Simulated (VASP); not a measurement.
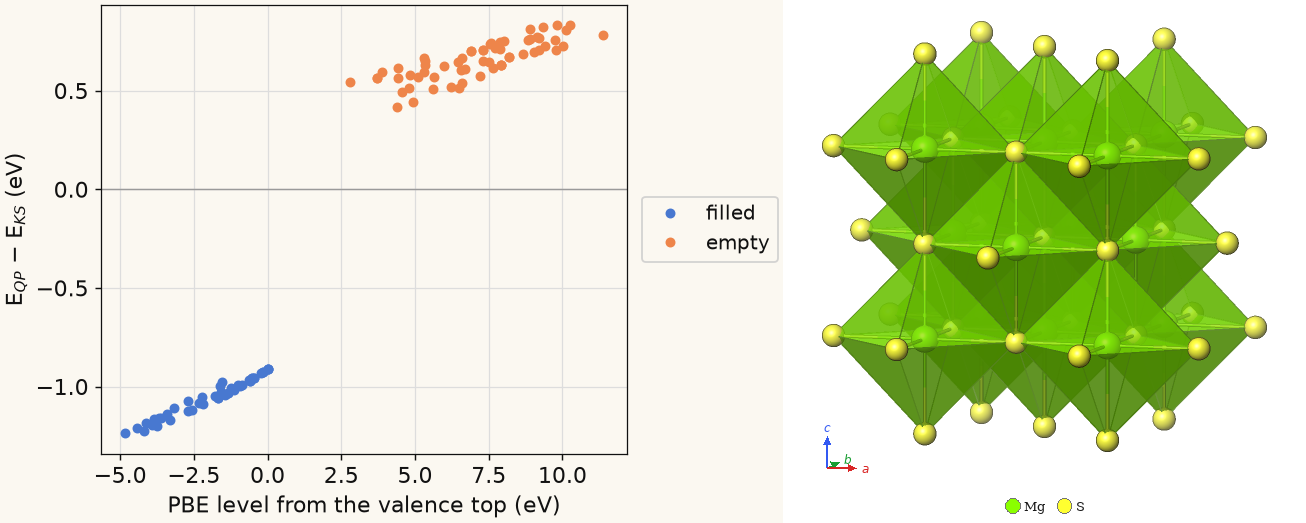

Quasiparticle corrections against the Kohn-Sham levels, at the k points for which they were computed. The structure is drawn too.

System: MgS, space group Fm-3m, 2 atoms in the cell, rocksalt type.

Space group Fm-3m (No. 225). a = 5.203 Å, b = 5.203 Å, c = 5.203 Å, α = 90.00°, β = 90.00°, γ = 90.00°
| atom | site | symmetry | x | y | z |
| --- | --- | --- | --- | --- | --- |
| Mg | 4a | m-3m | 0.0000 | 0.0000 | 0.0000 |
| S | 4b | m-3m | 0.5000 | 0.0000 | 0.0000 |

Computed with VASP 6.6.1: G0W0 (first step of an eigenvalue-self-consistent GW0 run) on PBE, plane waves, PAW, 6×6×6 k mesh.

**By how much does GW open the gap?**

The gap on the mesh goes from 2.78 eV in PBE to 4.24 eV, an opening of 1.46 eV.

**Would a rigid shift of the empty bands (a scissor) do within 3 eV of the edges?**

A rigid shift nearly does: within 3 eV of the edges the corrections spread by only 0.21 eV among the filled and 0.25 eV among the empty levels.

**How is the correction shared between the two band edges?**

The valence top moves by −0.91 eV and the conduction bottom by +0.55 eV.

These values hold for 105 empty bands and a screening cutoff of 120 eV on this mesh, not for the basis limit.

Time and hardware: the VASP run behind this (2 atoms in its input) needed 20 min of wall time on one MPI rank of Intel Xeon Platinum 8488C. Launch command: `mpirun -np 1 vasp_std`. The host was shared with other jobs, which can slow a run.
